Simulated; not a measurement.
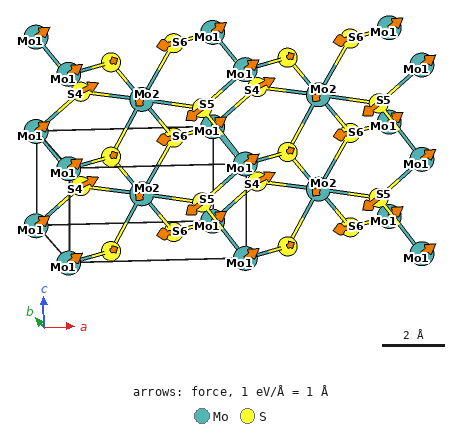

Starting geometry of crystalline MoS$_{2}$ (built on the rutile type) with the computed forces as orange arrows. Style: ball-and-stick. Shown: the cell of the calculation, repeated 2 × 1 × 2 with one cell outlined, slightly off an axis.

Case: shaken.

Computed with DFT, PBEsol, plane waves, PAW. (plane-wave cutoff 420 eV; k-point mesh 4 × 4 × 6; occupations fermi dirac; smearing width 0.05 eV; no spin polarisation; cell and atoms relaxed; force threshold 0.01 eV/Å; at most 120 steps)

### Is this structure relaxed? If not, where do the atoms go?

It isn't relaxed: the largest force vector, on an S atom, is 0.89 eV/Å. The final displacements have little in common with the starting forces (cosine between the two patterns 0.08). An S atom moves most relative to the cell: 0.71 Å along [−1 1 0]. By element the largest moves are S 0.71 Å, Mo 0.04 Å. The drawn cell changes as follows: a 5.874 → 5.948 Å (+1.3 %), b 5.864 → 5.167 Å (−11.9 %), c 3.153 → 3.102 Å (−1.6 %), β 90.8° → 90.0°, γ 89.7° → 90.0°; the volume changes by −12.2 %. Among the contacts that change: S–S 4.177 → 2.506 Å, S–S 4.146 → 2.506 Å, Mo–S 2.304 → 2.390 Å, Mo–S 2.286 → 2.365 Å. Among the angles between lasting bonds that change: Mo–S–Mo 139.9° → 125.8°, Mo–S–Mo 139.2° → 125.8°, Mo–S–Mo 138.1° → 125.8°. The space group (tolerance 0.01 Å) goes from P1 (No. 1) to Pnnm (No. 58). After 11 accepted moves (13 points after the start) the energy has fallen by 118 meV per atom. The largest force component goes from 0.68 to 0.00029 eV/Å. Pressure: −1.30 GPa at the start and 0.00 GPa at the end. The line search rejected the trial step at point 8 of the run, counted from 0. At 1 point the geometry stayed and the basis and grid were re-selected for the new cell (energy shift of 0.2 meV per atom at most each time).

Run time: the PBEsol relaxation behind this (6 atoms in its input) took 3.1 min (wall time) on 2 threads of Arm Neoverse N1, with a peak memory of 0.44 GiB. The command was `dft run input.yaml --threads 2 --pin off --max-ram 2211MiB --backend cpu --events-out ev --progress --plain --runs-dir out`. The host was shared, so the time is rough. The program was a development build.
